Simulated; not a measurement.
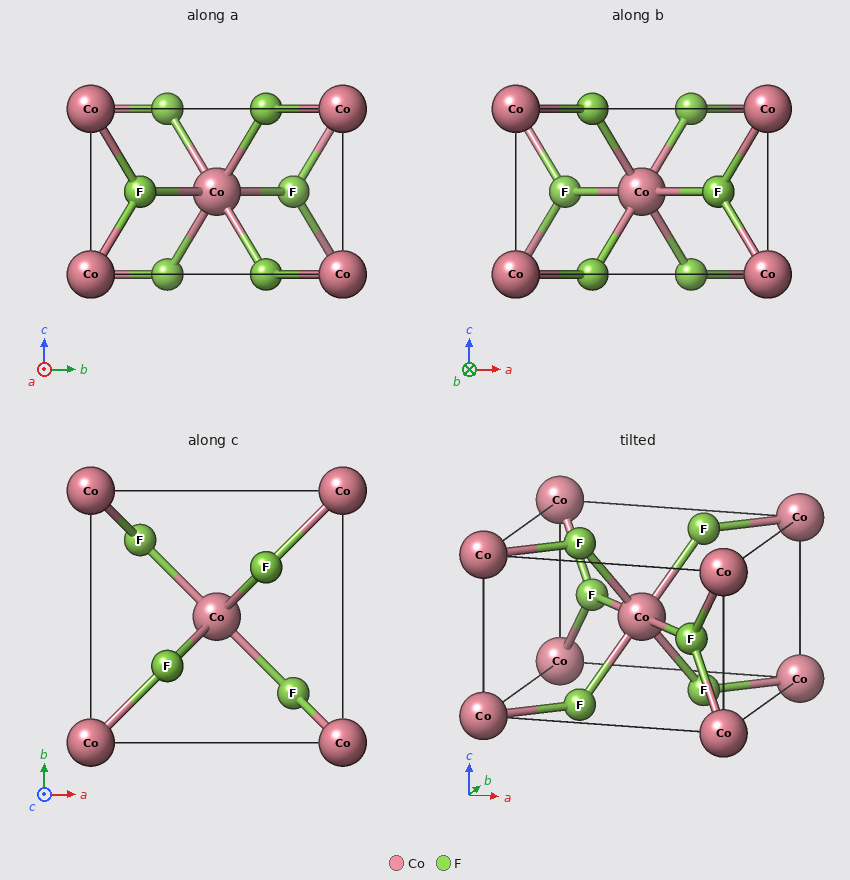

Crystal structure, ball-and-stick style, seen along the a axis, along the b axis, along the c axis and slightly off an axis. One conventional unit cell is outlined, and atoms on its boundary appear in each equivalent place.

Lattice parameters: a = 4.832 Å, b = 4.832 Å, c = 3.177 Å, α = 90.00°, β = 90.00°, γ = 90.00°. Put a along x and b in the xy plane.

Question: Reconstruct the structure as a POSCAR file, with free fractional coordinates to two decimals.

Answer:
```
Co F
1.0
     4.832    0.000    0.000
     0.000    4.832    0.000
     0.000    0.000    3.177
Co F
2 4
Direct
  0.00 0.00 0.00
  0.50 0.50 0.50
  0.30 0.30 0.00
  0.70 0.70 0.00
  0.80 0.20 0.50
  0.20 0.80 0.50
```

The picture shows a generated cell, made by putting these elements into a known structure type (the compound may or may not exist in this form); the geometry isn't optimised. It was the input of a calculation with the program.

Run time: the run behind this (6 atoms in its input) took 62 s on one thread (processor not recorded). The program was a development build.
